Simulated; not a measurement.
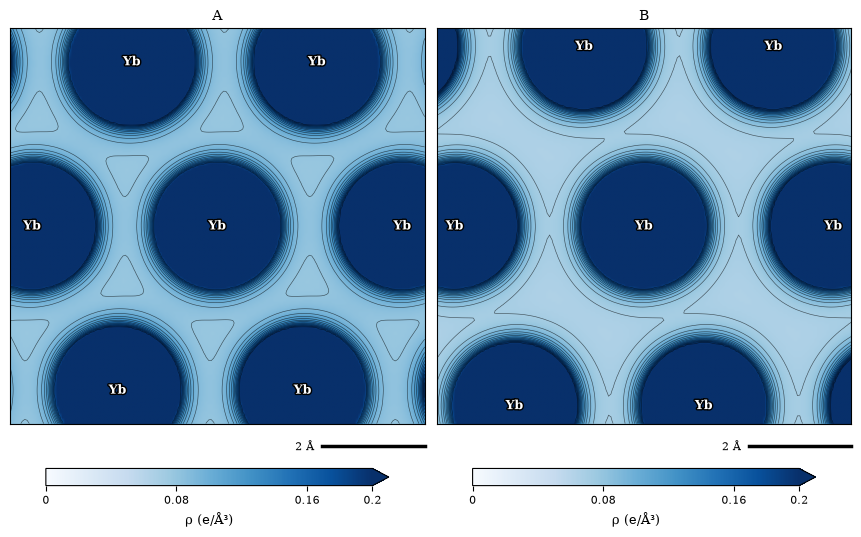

Yb. The valence pseudo-density of two cells that differ in size and shape, on the (010) plane of each (indices in the axes of the calculation cell), at one length scale and on one colour scale; one has 34.2 and the other 38.5 Å³ an atom.

These are results of DFT PBE, scalar-relativistic, plane waves, PAW, not measurements.

In a PAW calculation such maps are meaningful between the atoms, not at the nuclei.

### Which is the denser cell? Describe the effect of the change.

Panel A is the smaller cell, by 11 % in volume. From the larger cell to the smaller, the shortest Yb–Yb contact goes from 3.69 to 3.60 Å, and the density at its midpoint from 0.07 to 0.08 e/Å³; the pressure goes from −1.7 to 0.7 GPa.

Run times: of two timed runs behind this (PBE single point), the shorter needed 8.4 s of wall time and the longer 8.8 s, on 2 threads of Arm Neoverse V1. The hosts were shared with other jobs. The program was a development build.
